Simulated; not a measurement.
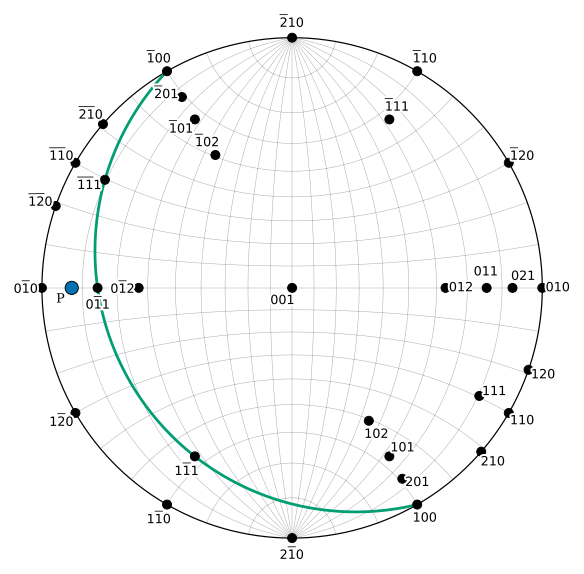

Stereographic projection of plane normals (upper hemisphere) centred on (0 0 1). Crystal: KHg, the end point of a relaxation with the program, DFT PBE, scalar-relativistic, plane waves, PAW; the starting structure was generated, so it need not be a known form of this composition. Symmetry computed with spglib at a tolerance of 0.002 Å; standard conventional cell.

a = 4.450 Å, b = 4.450 Å, c = 15.154 Å, α = 90.00°, β = 90.00°, γ = 120.00°.

Question: Index the pole marked P.

Answer: P is (0 −2 1), in four indices (0 −2 2 1), 82.8° from the centre.

Question: Which zone does the coloured great circle trace?

Answer: The zone [0 1 1]: its poles satisfy k + l = 0.

Question: What is the angle between the normals of (2 −1 0) and (2 0 1), and what are their d_hkl = 1/|g|?

Answer: 30.8°; d = 2.225 Å and 1.912 Å.

Run time: the PBE cell relaxation behind this (2 atoms in its input) took 70 s (wall time) on one thread of Arm Neoverse V1, with a peak memory of 0.73 GiB. The host was shared with other jobs. The program was a development build.
